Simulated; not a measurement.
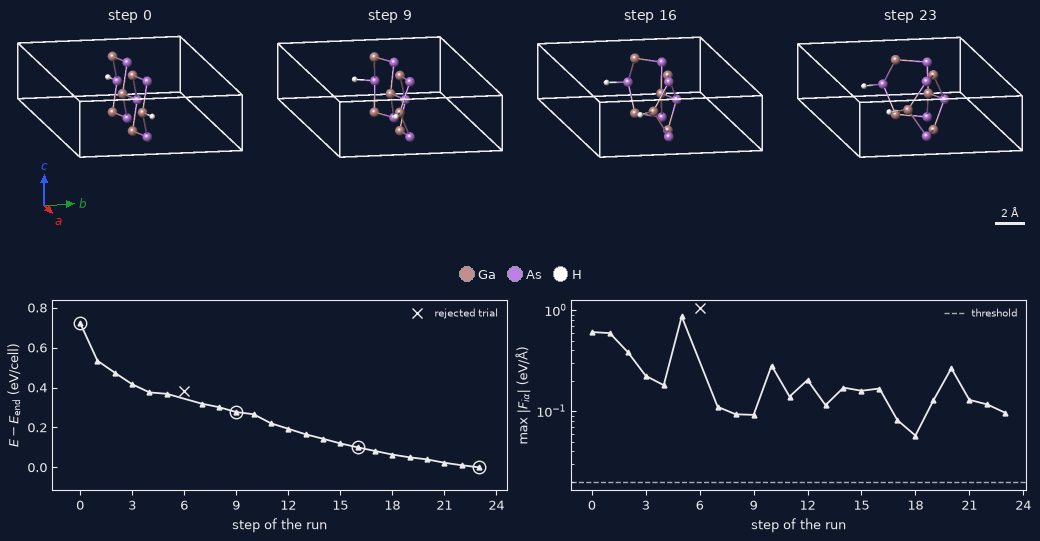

Frames of a relaxation of a wire of composition Ga2As2H, marked on the history of the run. A ball-and-stick model of the cell of the calculation, with the vacuum cut short, seen slightly off an axis.

Case: zigzag ribbon, 4 formula units a period, edges capped with H, edge spins parallel.

Theory: DFT PBE, scalar-relativistic, plane waves, PAW.

The input:
```yaml
crystal:
  lattice:
    - [23.7, 0.0, 0.0]
    - [0.0, 9.9, 0.0]
    - [0.0, 0.0, 4.0437978329]
  atoms:
    - { symbol: Ga, position: [0.3019561002, 0.4707564456, 1.0] }
    - { symbol: Ga, position: [0.4497211488, 0.4707564456, 0.5] }
    - { symbol: Ga, position: [0.5974861974, 0.4707564456, 0.0] }
    - { symbol: Ga, position: [0.7452512459, 0.4707564456, 0.5], spin: 1.0 }
    - { symbol: As, position: [0.252701084, 0.5292435544, 0.5], spin: 1.0 }
    - { symbol: As, position: [0.4004661326, 0.5292435544, 1.0] }
    - { symbol: As, position: [0.5482311812, 0.5292435544, 0.5] }
    - { symbol: As, position: [0.6959962297, 0.5292435544, 0.0] }
    - { symbol: H, position: [0.8095480857, 0.5089305907, 0.5] }
    - { symbol: H, position: [0.1904519143, 0.4922851464, 0.5] }
basis:
  ecutwfc: 420
kpoints:
  mp_grid: { grid: [1, 1, 13] }
hamiltonian:
  xc: pbe
scf:
  occupations: { method: gaussian, width: 0.05 }
output:
  forces: true
  stress: true
  eigenvalues: true
  populations: true
  write_density: true
  write_potential: true
  elf: true
  volumetric_format: npy
magnetization:
  spin_polarized: true
relax:
  adjacent_minimum: "off"
  f_tol: 0.02
  max_steps: 45
  cell: { fix: [a, b, alpha, beta, gamma], stress_tol: 0.03 }
```

Run as
```bash
dft run input.yaml --threads 4 --pin off --max-ram 11264MiB --backend cpu --events-out ev --progress --plain --runs-dir out
```

### Describe the path.

The run was cut off at its time limit before the relaxation converged, so the last structure is only a point on the way. The energy falls by 0.724 eV per cell of the calculation in 22 accepted moves (23 points after the start). Largest force component: 0.61 eV/Å at the start, 0.096 eV/Å at the end. The line search rejected the trial step at point 6 of the run, counted from 0. The largest moves relative to the centre of the atoms, 3.57 Å, are those of H9 and H10. By element the largest moves are H 3.57 Å, As 1.98 Å, Ga 1.86 Å. Along the periodic axis the drawn cell goes c 4.044 → 3.976 Å (−1.7 %). Some distances before and after: Ga1–As5 2.405 → 2.444 Å, As5–H10 1.520 → 1.534 Å, Ga1–As6 2.405 → 2.415 Å, Ga4–H9 1.570 → 1.565 Å. Among the angles between lasting bonds that change: Ga1–As5–H10 114.4° → 96.5°, Ga1–As6–Ga2 114.4° → 103.8°, Ga3–As8–Ga4 114.4° → 104.8°. The program noted that the starting moments weren't kept. Cost: 42 min on 4 threads of Intel(R) Xeon(R) Processor @ 2.50GHz (Skylake/Cascade Lake) (shared host), peak memory 2.2 GiB. From step 0 to 9: H10 moves most (1.21 Å), energy −0.447 eV per cell of the calculation. From step 9 to 16: H9 moves most (1.33 Å), energy −0.177 eV per cell of the calculation. From step 16 to 23: H9 moves most (1.34 Å), energy −0.100 eV per cell of the calculation.
